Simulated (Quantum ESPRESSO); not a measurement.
## Run report: Ti$_{2}$AlC, projected density-of-states run (part 4 of 4)

The same run, continued: Ti$_{2}$AlC (P6₃/mmc, 8 atoms in the cell); Kohn-Sham DFT of a periodic cell, PBE, SSSP 1.3 efficiency PBE, no spin polarisation (Quantum ESPRESSO 7.5); cutoff 748.31 eV, 16×16×4 k-mesh, cold smearing of 0.1 eV. The structure was built on a prototype by a generator; it need not be a known phase.

Geometry of the input (Å; fractional positions):
```
3.0400  0.0000  0.0000
-1.5200  2.6327  0.0000
0.0000  0.0000  13.5900
Ti 0.3333  0.6667  0.0840
Ti 0.6667  0.3333  0.9160
Ti 0.6667  0.3333  0.5840
Ti 0.3333  0.6667  0.4160
Al 0.3333  0.6667  0.7500
Al 0.6667  0.3333  0.2500
C  0.0000  0.0000  0.0000
C  0.0000  0.0000  0.5000
```

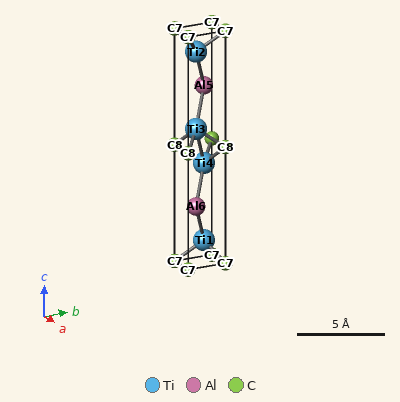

The input geometry (ball-and-stick view of the cell of the calculation, seen slightly off an axis; atoms are numbered from 1 in the order of the input).

Output, continued:
```
   -44.6062 -44.6062 -44.5808 -44.5808 -21.1677 -21.1677 -21.1231 -21.1231
   -20.9279 -20.9279 -20.8885 -20.8885 -20.8157 -20.8157 -20.7588 -20.7588
     2.0120   2.0120   7.0539   7.0539   8.0506   8.0506   8.9750   8.9750
     9.1275   9.1275  10.0916  10.0916  10.7825  10.7825  11.1444  11.1444
    13.1364  13.1364  13.7814  13.7814  14.4703  14.4703  15.0718  15.0718
    15.3713  15.3713

          k = 0.1741 0.8040 0.0000 (  5072 PWs)   bands (ev):

   -44.6025 -44.6024 -44.5810 -44.5809 -21.1716 -21.1710 -21.1348 -21.1339
   -20.9151 -20.9146 -20.9099 -20.9088 -20.8184 -20.8175 -20.7619 -20.7618
     2.0580   2.0614   7.0454   7.2215   8.5205   8.6437   8.9072   8.9356
     9.0257   9.0323   9.4355   9.7850  10.7487  10.8155  11.0729  11.2026
    13.0187  13.4278  13.6124  14.0698  14.3673  14.8562  14.8648  15.1428
    15.1840  15.2795

          k = 0.1741 0.8040 0.0779 (  5071 PWs)   bands (ev):

   -44.6025 -44.6024 -44.5810 -44.5809 -21.1715 -21.1711 -21.1347 -21.1341
   -20.9150 -20.9147 -20.9097 -20.9090 -20.8183 -20.8176 -20.7619 -20.7618
     2.0585   2.0609   7.0683   7.1922   8.5376   8.6236   8.9010   8.9177
     9.0537   9.0694   9.4584   9.7111  10.7587  10.8022  11.1047  11.1966
    13.0536  13.3432  13.6783  13.9847  14.4308  14.7076  15.0095  15.2220
    15.2416  15.2941

          k = 0.1741 0.8040-0.1558 (  5066 PWs)   bands (ev):

   -44.6024 -44.6024 -44.5810 -44.5810 -21.1713 -21.1713 -21.1344 -21.1344
   -20.9149 -20.9149 -20.9093 -20.9093 -20.8180 -20.8180 -20.7618 -20.7618
     2.0597   2.0597   7.1272   7.1272   8.5791   8.5791   8.9016   8.9016
     9.0893   9.0893   9.5601   9.5601  10.7790  10.7790  11.1627  11.1627
    13.1750  13.1750  13.8266  13.8266  14.5588  14.5588  15.1430  15.1430
    15.3703  15.3703

          k = 0.2611 0.4523 0.0000 (  5047 PWs)   bands (ev):

   -44.6299 -44.6299 -44.5848 -44.5847 -21.1634 -21.1621 -21.0158 -21.0148
   -20.9344 -20.9337 -20.8135 -20.8124 -20.7953 -20.7950 -20.7505 -20.7503
     1.6372   1.6504   5.9156   5.9593   7.7359   8.1740   8.2858   8.7246
     9.0129   9.3050  10.5759  10.8060  11.0684  11.7739  11.8213  11.9642
    12.2617  12.8346  13.3325  14.0256  14.0553  14.3016  14.5086  14.5630
    15.1418  16.0672

          k = 0.2611 0.4523 0.0779 (  5047 PWs)   bands (ev):

   -44.6299 -44.6299 -44.5848 -44.5848 -21.1632 -21.1623 -21.0156 -21.0149
   -20.9343 -20.9338 -20.8133 -20.8125 -20.7953 -20.7950 -20.7505 -20.7503
     1.6391   1.6485   5.9221   5.9530   7.7680   8.0180   8.4551   8.7041
     9.0355   9.2413  10.6208  10.7792  11.1207  11.5269  11.9046  12.1858
    12.1995  12.7471  13.4206  13.9076  14.1110  14.3599  14.4939  14.4939
    15.2239  15.7219

          k = 0.2611 0.4523-0.1558 (  5034 PWs)   bands (ev):

   -44.6299 -44.6299 -44.5848 -44.5848 -21.1627 -21.1627 -21.0153 -21.0153
   -20.9340 -20.9340 -20.8129 -20.8129 -20.7952 -20.7952 -20.7504 -20.7504
     1.6438   1.6438   5.9377   5.9377   7.8637   7.8637   8.6226   8.6226
     9.1170   9.1170  10.7086  10.7086  11.2796  11.2796  12.0347  12.0347
    12.5076  12.5076  13.6481  13.6481  14.2909  14.2909  14.4564  14.4564
    15.4317  15.4317

          k = 0.2611 0.5528 0.0000 (  5042 PWs)   bands (ev):

   -44.6172 -44.6172 -44.5819 -44.5818 -21.1565 -21.1555 -21.0563 -21.0554
   -20.9607 -20.9599 -20.8400 -20.8393 -20.8118 -20.8111 -20.7684 -20.7680
     1.8516   1.8573   6.5193   6.6508   7.6035   8.0786   8.6294   8.8768
     8.9089   9.2384  10.6586  10.8070  10.8881  11.3644  11.6313  11.7982
    12.3371  12.5525  13.5741  13.8130  14.0048  14.5209  14.6771  14.8772
    15.1495  15.5232

          k = 0.2611 0.5528 0.0779 (  5039 PWs)   bands (ev):

   -44.6172 -44.6172 -44.5818 -44.5818 -21.1563 -21.1557 -21.0561 -21.0555
   -20.9606 -20.9600 -20.8399 -20.8394 -20.8117 -20.8112 -20.7683 -20.7680
     1.8524   1.8564   6.5358   6.6280   7.6584   7.9770   8.7413   8.8783
     8.9109   9.1644  10.6660  10.7570  10.9977  11.3863  11.5252  11.7498
    12.4164  12.5933  13.5270  13.8539  13.9697  14.4625  14.6894  14.8517
    15.2372  15.6042

          k = 0.2611 0.5528-0.1558 (  5044 PWs)   bands (ev):

   -44.6172 -44.6172 -44.5818 -44.5818 -21.1560 -21.1560 -21.0558 -21.0558
   -20.9603 -20.9603 -20.8397 -20.8397 -20.8114 -20.8114 -20.7682 -20.7682
     1.8544   1.8544   6.5789   6.5789   7.8004   7.8004   8.8720   8.8720
     8.9903   8.9903  10.6996  10.6996  11.2083  11.2083  11.6035  11.6035
    12.5596  12.5596  13.6182  13.6182  14.2286  14.2286  14.7812  14.7812
    15.4289  15.4289

          k = 0.2611 0.6533 0.0000 (  5059 PWs)   bands (ev):

   -44.6063 -44.6063 -44.5808 -44.5808 -21.1529 -21.1522 -21.0921 -21.0912
   -20.9670 -20.9663 -20.8745 -20.8738 -20.8171 -20.8162 -20.7821 -20.7816
     2.0112   2.0138   7.0355   7.4786   7.4998   8.1800   8.7137   8.9001
     8.9970   9.2262  10.5731  10.6579  10.7419  10.9376  11.1974  11.5605
    12.3580  12.7363  13.7671  13.7909  13.9372  14.6050  14.8092  14.9259
    15.1361  15.2622

          k = 0.2611 0.6533 0.0779 (  5052 PWs)   bands (ev):

   -44.6063 -44.6063 -44.5808 -44.5808 -21.1528 -21.1523 -21.0919 -21.0913
   -20.9669 -20.9664 -20.8744 -20.8739 -20.8169 -20.8164 -20.7820 -20.7817
     2.0116   2.0134   7.0672   7.3046   7.6964   8.0916   8.7855   8.8994
     9.0044   9.1742  10.5654  10.6233  10.8013  10.9666  11.2011  11.4789
    12.4487  12.7142  13.6537  13.7914  14.0098  14.5095  14.8365  15.0985
    15.1072  15.3381

          k = 0.2611 0.6533-0.1558 (  5044 PWs)   bands (ev):

   -44.6063 -44.6063 -44.5808 -44.5808 -21.1526 -21.1526 -21.0916 -21.0916
   -20.9666 -20.9666 -20.8742 -20.8742 -20.8166 -20.8166 -20.7818 -20.7818
     2.0125   2.0125   7.1597   7.1597   7.9064   7.9064   8.8788   8.8788
     9.0629   9.0629  10.5787  10.5787  10.9120  10.9120  11.3138  11.3138
    12.6142  12.6142  13.6530  13.6530  14.2582  14.2582  14.9980  14.9980
    15.3296  15.3296

          k = 0.2611 0.7538 0.0000 (  5070 PWs)   bands (ev):

   -44.5993 -44.5993 -44.5813 -44.5813 -21.1498 -21.1492 -21.1146 -21.1137
   -20.9635 -20.9630 -20.8991 -20.8983 -20.8166 -20.8157 -20.7916 -20.7913
     2.0957   2.0976   7.2719   7.4434   8.2677   8.6265   8.7014   8.8942
     9.0762   9.1884   9.7592  10.0918  10.8663  10.9891  11.0513  11.3909
    12.3083  13.0084  13.7378  13.9588  14.0426  14.6102  14.6745  14.8868
    15.1867  15.2219

          k = 0.2611 0.7538 0.0779 (  5058 PWs)   bands (ev):

   -44.5993 -44.5993 -44.5813 -44.5813 -21.1497 -21.1493 -21.1145 -21.1138
   -20.9634 -20.9630 -20.8989 -20.8984 -20.8165 -20.8158 -20.7916 -20.7913
     2.0960   2.0973   7.2933   7.4136   8.3054   8.5211   8.8016   8.8960
     9.0738   9.1653   9.7994  10.0333  10.8703  10.9337  11.1430  11.3624
    12.3973  12.8882  13.7287  13.8505  14.1714  14.5435  14.8391  14.9438
    15.1772  15.2564

          k = 0.2611 0.7538-0.1558 (  5072 PWs)   bands (ev):

   -44.5993 -44.5993 -44.5813 -44.5813 -21.1495 -21.1495 -21.1142 -21.1142
   -20.9632 -20.9632 -20.8987 -20.8987 -20.8162 -20.8162 -20.7915 -20.7915
     2.0966   2.0966   7.3494   7.3494   8.3993   8.3993   8.8805   8.8805
     9.1055   9.1055   9.9079   9.9079  10.8891  10.8891  11.2708  11.2708
    12.6283  12.6283  13.7563  13.7563  14.3621  14.3621  15.0538  15.0538
    15.2238  15.2238

          k = 0.3481 0.6030 0.0000 (  5055 PWs)   bands (ev):

   -44.6063 -44.6063 -44.5808 -44.5808 -21.1470 -21.1463 -21.0693 -21.0684
   -20.9930 -20.9923 -20.8586 -20.8580 -20.8289 -20.8282 -20.7896 -20.7889
     2.0116   2.0138   7.1432   7.3046   7.6397   8.1667   8.5442   8.8652
     8.9978   9.2336  10.7756  10.8061  10.8666  10.9584  11.4536  11.7744
    11.9366  12.4714  13.5441  13.7912  13.8938  14.4990  14.8171  14.8590
    15.1075  15.2843

          k = 0.3481 0.6030 0.0779 (  5044 PWs)   bands (ev):

   -44.6063 -44.6063 -44.5808 -44.5808 -21.1469 -21.1464 -21.0692 -21.0685
   -20.9929 -20.9924 -20.8585 -20.8580 -20.8288 -20.8283 -20.7895 -20.7890
     2.0120   2.0135   7.1593   7.2674   7.7089   8.0504   8.6599   8.8581
     9.0067   9.1767  10.7267  10.7592  10.9764  11.0404  11.4056  11.5705
    12.1471  12.4540  13.5126  13.7441  13.9208  14.4516  14.7635  15.0702
    15.0718  15.3743

          k = 0.3481 0.6030-0.1558 (  5056 PWs)   bands (ev):

   -44.6063 -44.6063 -44.5808 -44.5808 -21.1467 -21.1467 -21.0689 -21.0689
   -20.9926 -20.9926 -20.8583 -20.8583 -20.8285 -20.8285 -20.7893 -20.7893
     2.0127   2.0127   7.2047   7.2047   7.8648   7.8648   8.8076   8.8076
     9.0626   9.0626  10.7167  10.7167  11.1030  11.1030  11.3819  11.3819
    12.3580  12.3580  13.5581  13.5581  14.1793  14.1793  14.9498  14.9498
    15.3007  15.3008

          k = 0.3481 0.7035 0.0000 (  5066 PWs)   bands (ev):

   -44.5975 -44.5974 -44.5816 -44.5816 -21.1330 -21.1323 -21.0847 -21.0839
   -21.0100 -21.0094 -20.8857 -20.8852 -20.8293 -20.8285 -20.8056 -20.8048
     2.1162   2.1171   7.5067   7.6730   7.9520   8.4238   8.5799   8.8653
     9.1036   9.2943  10.3224  10.5403  10.9091  11.0147  11.0505  11.5998
    11.6009  12.7258  13.5531  13.8384  13.9834  14.3796  14.4873  14.8922
    15.1599  15.2058

          k = 0.3481 0.7035 0.0779 (  5061 PWs)   bands (ev):

   -44.5975 -44.5975 -44.5816 -44.5816 -21.1329 -21.1324 -21.0846 -21.0840
   -21.0099 -21.0095 -20.8856 -20.8853 -20.8291 -20.8286 -20.8055 -20.8049
     2.1163   2.1169   7.5241   7.6360   8.0096   8.2981   8.7010   8.8597
     9.1126   9.2512  10.3547  10.5079  10.9114  10.9920  11.0991  11.3588
    11.9238  12.5916  13.5551  13.7347  14.0539  14.4199  14.6046  14.8857
    15.1021  15.2918

          k = 0.3481 0.7035-0.1558 (  5054 PWs)   bands (ev):

   -44.5975 -44.5975 -44.5816 -44.5816 -21.1327 -21.1327 -21.0843 -21.0843
   -21.0097 -21.0097 -20.8854 -20.8854 -20.8289 -20.8289 -20.8052 -20.8052
     2.1166   2.1166   7.5722   7.5722   8.1381   8.1381   8.8196   8.8196
     9.1631   9.1631  10.4319  10.4319  10.9409  10.9409  11.2057  11.2057
    12.2805  12.2805  13.6051  13.6051  14.2397  14.2397  14.9384  14.9384
    15.0510  15.0510

          k = 0.3481 0.8040 0.0000 (  5079 PWs)   bands (ev):

   -44.5934 -44.5934 -44.5829 -44.5829 -21.1200 -21.1195 -21.0992 -21.0983
   -21.0132 -21.0126 -20.8986 -20.8982 -20.8199 -20.8193 -20.8191 -20.8181
     2.1524   2.1530   7.5861   7.6863   8.2180   8.3803   8.9309   9.1364
     9.2055   9.2546   9.8231  10.1776  10.8780  10.9709  11.0710  11.5311
    11.5460  12.8091  13.6870  13.8461  14.0612  14.2589  14.3433  14.9220
    15.1141  15.1783

          k = 0.3481 0.8040 0.0779 (  5067 PWs)   bands (ev):

   -44.5934 -44.5934 -44.5829 -44.5829 -21.1199 -21.1195 -21.0990 -21.0984
   -21.0131 -21.0127 -20.8986 -20.8982 -20.8199 -20.8194 -20.8189 -20.8182
     2.1525   2.1529   7.5993   7.6697   8.2402   8.3538   8.9486   9.0771
     9.2347   9.2908   9.8555  10.1085  10.8769  10.9541  11.1164  11.3225
    11.8646  12.6298  13.6672  13.7682  14.1473  14.3329  14.5311  14.8230
    15.0181  15.2516

          k = 0.3481 0.8040-0.1558 (  5054 PWs)   bands (ev):

   -44.5934 -44.5934 -44.5829 -44.5829 -21.1197 -21.1197 -21.0987 -21.0987
   -21.0129 -21.0129 -20.8984 -20.8984 -20.8197 -20.8197 -20.8185 -20.8185
     2.1527   2.1527   7.6328   7.6328   8.2950   8.2950   8.9998   8.9998
     9.2867   9.2867   9.9651   9.9651  10.9065  10.9065  11.2034  11.2034
    12.2560  12.2560  13.6795  13.6795  14.3033  14.3033  14.8492  14.8492
    14.9292  14.9292

          k = 0.4352 0.7538 0.0000 (  5067 PWs)   bands (ev):

   -44.5904 -44.5903 -44.5844 -44.5844 -21.1025 -21.1019 -21.0779 -21.0770
   -21.0519 -21.0515 -20.8985 -20.8983 -20.8308 -20.8299 -20.8205 -20.8196
     2.1722   2.1724   7.8019   7.8749   8.0300   8.1686   8.9544   9.1592
     9.2374   9.5166  10.0664  10.4213  10.7820  10.8846  11.0062  11.0576
    11.6155  12.7241  13.6403  13.9334  14.0294  14.0435  14.2573  14.9330
    15.0396  15.2207

          k = 0.4352 0.7538 0.0779 (  5062 PWs)   bands (ev):

   -44.5904 -44.5903 -44.5844 -44.5844 -21.1024 -21.1020 -21.0777 -21.0771
   -21.0518 -21.0516 -20.8985 -20.8983 -20.8307 -20.8301 -20.8204 -20.8197
     2.1722   2.1724   7.8106   7.8609   8.0516   8.1479   8.9728   9.0987
     9.3096   9.4895  10.1257  10.3828  10.7335  10.7815  11.0493  11.0779
    11.8038  12.5471  13.6162  13.7601  14.1265  14.2368  14.4391  14.7868
    14.9150  15.2143

          k = 0.4352 0.7538-0.1558 (  5032 PWs)   bands (ev):

   -44.5904 -44.5904 -44.5844 -44.5844 -21.1022 -21.1022 -21.0774 -21.0774
   -21.0517 -21.0517 -20.8984 -20.8984 -20.8304 -20.8304 -20.8201 -20.8201
     2.1723   2.1723   7.8335   7.8335   8.0999   8.0999   9.0245   9.0245
     9.4122   9.4122  10.2648  10.2648  10.6971  10.6971  11.0891  11.0891
    12.1766  12.1766  13.6345  13.6345  14.2902  14.2902  14.7353  14.7353
    14.8332  14.8332

     the Fermi energy is    11.7935 ev

!    total energy              =    -593.31300776 Ry
     estimated scf accuracy    <          1.3E-09 Ry
     smearing contrib. (-TS)   =       0.00006422 Ry
     internal energy E=F+TS    =    -593.31307198 Ry

     The total energy is F=E-TS. E is the sum of the following terms:
     one-electron contribution =    -303.61042999 Ry
     hartree contribution      =     175.73901766 Ry
     xc contribution           =     -86.86102428 Ry
     ewald contribution        =    -296.85300237 Ry
     one-center paw contrib.   =     -81.72763300 Ry

     convergence has been achieved in  16 iterations

     negative rho (up, down):  3.702E-03 0.000E+00

     Forces acting on atoms (cartesian axes, Ry/au):

     atom    1 type  1   force =     0.00000000    0.00000000    0.00305454
     atom    2 type  1   force =    -0.00000000   -0.00000000   -0.00305454
     atom    3 type  1   force =    -0.00000000    0.00000000    0.00305454
     atom    4 type  1   force =    -0.00000000    0.00000000   -0.00305454
     atom    5 type  2   force =    -0.00000000    0.00000000    0.00000000
     atom    6 type  2   force =    -0.00000000    0.00000000    0.00000000
     atom    7 type  3   force =     0.00000000    0.00000000    0.00000000
     atom    8 type  3   force =     0.00000000    0.00000000   -0.00000000

     Total force =     0.006109     Total SCF correction =     0.000020

     Computing stress (Cartesian axis) and pressure

     negative rho (up, down):  3.702E-03 0.000E+00
          total   stress  (Ry/bohr**3)                   (kbar)     P=       42.60
   0.00028135   0.00000000   0.00000000           41.39        0.00        0.00
   0.00000000   0.00028135  -0.00000000            0.00       41.39       -0.00
   0.00000000   0.00000000   0.00030615            0.00        0.00       45.04

=------------------------------------------------------------------------------=
   JOB DONE.
=------------------------------------------------------------------------------=
```

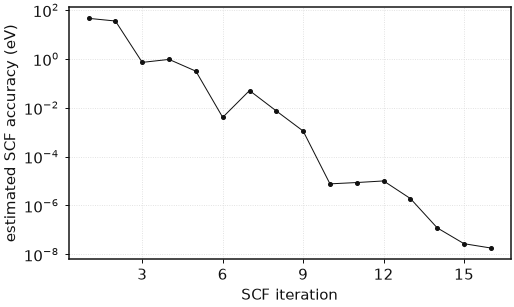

Convergence of the self-consistent field: estimated SCF accuracy against the iteration. The field takes 16 iterations in all.

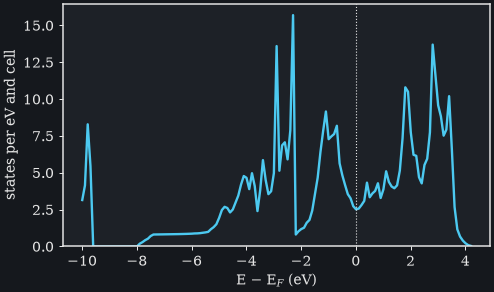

Density of states from the levels on the mesh of the run, whose fine structure reflects that mesh, with energies from the Fermi level of the run. At the top of the window the curve may fall because the computed bands end.

Cost: the Quantum ESPRESSO run behind this (8 atoms in its input) took 24 min of wall time on 4 MPI ranks of AMD EPYC 7571. The host was shared with other jobs.
